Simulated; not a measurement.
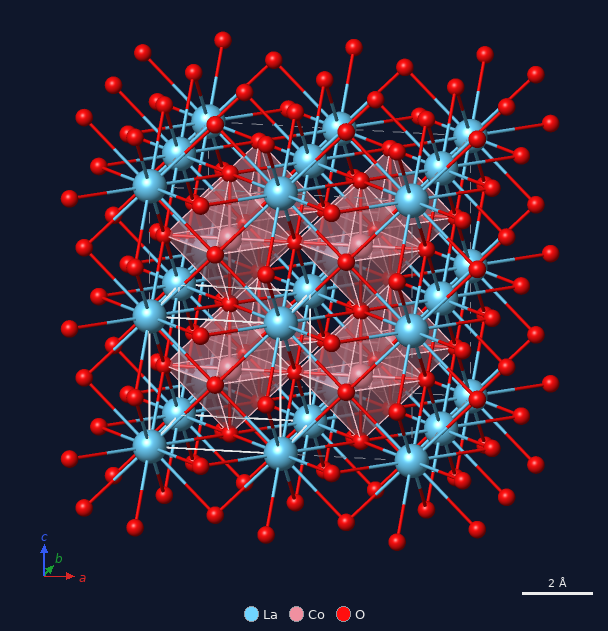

We look at a polyhedral model of the crystal slightly off an axis. A block of 2×2×2 cells is shown, with one conventional unit cell in solid outline. Some atoms of the next cells are drawn as well.

Contacts drawn as bonds: Co–O up to 2.42 Å, La–O up to 3.42 Å (cut-off distances).

The composition is LaCoO$_{3}$.

> Identify the structure type.

Cubic perovskite.

> How many neighbours does Co have, and of what kind?

Six O in an octahedral arrangement at about 1.9 Å.

> What surrounds each O atom?

Four La and two Co in a distorted octahedral arrangement (about 2.7 Å to La, 1.9 Å to Co).

> Is the bonded network molecular, chain-like, layered or three-dimensional?

The bonds build a three-dimensional framework.

> How are the polyhedra built and linked?

The polyhedra are CoO6 octahedra; they share corners.

Its origin is a structure type known for this compound. Earlier steps of the study may have refined or changed the cell and positions. It was set up as input for a calculation with the program.

Timing: the PBE single point behind this (10 atoms in its input) was stopped at its time limit after 7.9 min of wall time on 4 threads of Arm Neoverse V2, with a peak memory of 3.1 GiB. The host was shared with other jobs. The program was a development build.
